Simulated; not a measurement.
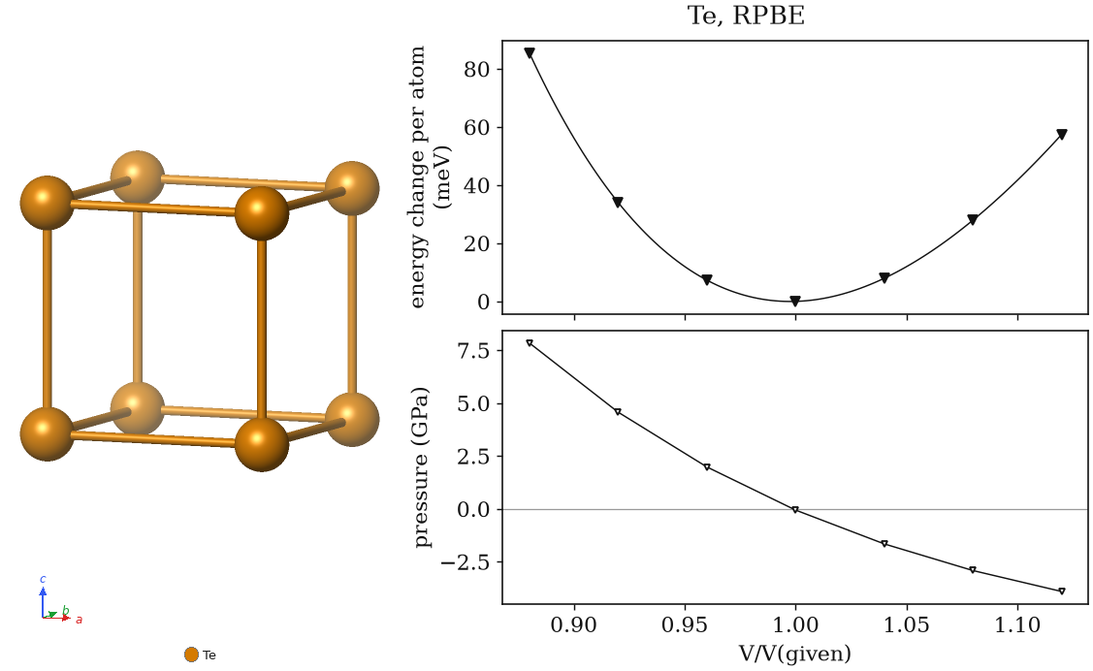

The plot gives the computed energy change per atom and pressure against V/V(given) for Te, space group Pm-3m (No. 221). The conventional cell is drawn beside the plot.

Cell as given: a = 3.230 Å, b = 3.230 Å, c = 3.230 Å, α = 90.00°, β = 90.00°, γ = 90.00°; 1 atom.

Method: plane-wave DFT, scalar-relativistic PAW made under PBE with cores redone for the functional, no dispersion; the given relaxed cell is scaled uniformly, energy at zero smearing counts from the unscaled cell, pressure at the given Fermi-Dirac smearing is positive in compression. Level: RPBE, no spin polarisation.

wave cutoff 420 eV; smearing width 0.1 eV; k mesh 11×11×11.

V(given) is 33.71 Å³/atom.

Question: Give the fitted equation-of-state parameters.

Answer: A third-order Birch–Murnaghan fit gives V0 = 33.63 Å³/atom, B0 = 45.8 GPa and B′ = 4.9.

Question: What does the pressure do across the range?

Answer: It falls from 7.85 GPa at V/V(given) 0.88 to −3.90 GPa at 1.12, and changes sign near 1.00.

Cost: 7 timed runs behind this (RPBE equation of state) took 0.69 to 1 s of wall time each (median 0.78 s), on 2 threads of Intel Xeon Platinum 8488C (Sapphire Rapids). The hosts were shared, and the program was a development build.
